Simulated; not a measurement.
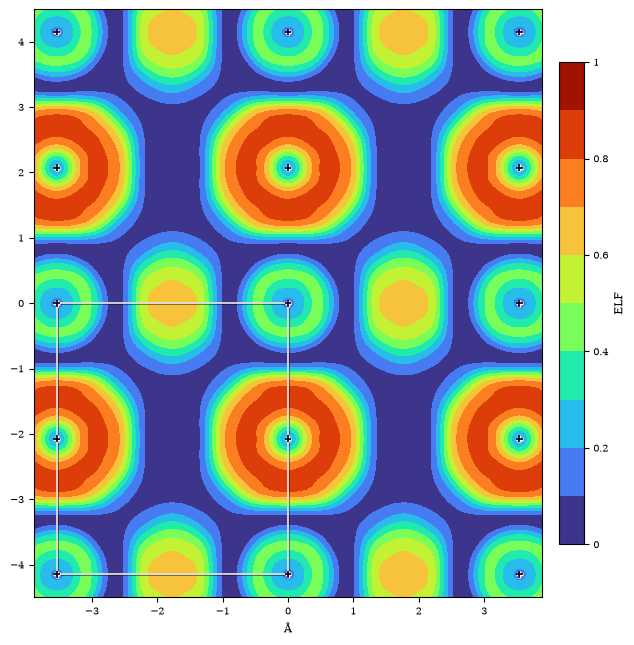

The ELF on a plane through atoms (crosses mark nuclei in the plane).

Theory: DFT, PBE, plane waves, PAW.

Candidates:
A. InSb, a = 6.56 Å, b = 6.56 Å, c = 6.56 Å, α = 90.00°, β = 90.00°, γ = 90.00°. Space group F-43m; started from the zincblende prototype, which need not be the ambient phase.
B. MgO, a = 3.54 Å, b = 3.54 Å, c = 4.15 Å, α = 90.00°, β = 90.00°, γ = 120.00°. Space group P6₃/mmc; started from the h-MgO (five-fold) prototype, which need not be the ambient phase; changed on purpose from its base cell (epitaxial xy strain +1.6%).
C. Te2Mo, a = 6.63 Å, b = 6.63 Å, c = 6.63 Å, α = 90.00°, β = 90.00°, γ = 90.00°. Space group Fm-3m; started from the fluorite prototype, which need not be the ambient phase; computed without spin polarisation.

**Which candidate gave the map?**

Candidate B: MgO on the (010) plane of the conventional cell, which holds Mg and O.

Wall times: PBE single point (2 runs, 2 to 4 atoms), 0.52 to 1.3 s each on 4 threads of Arm Neoverse V2; PBE band structure (3 atoms), 2.6 s on 2 threads of Arm Neoverse V1. Each time covers all that its run computed. The hosts were shared, and the program was a development build.
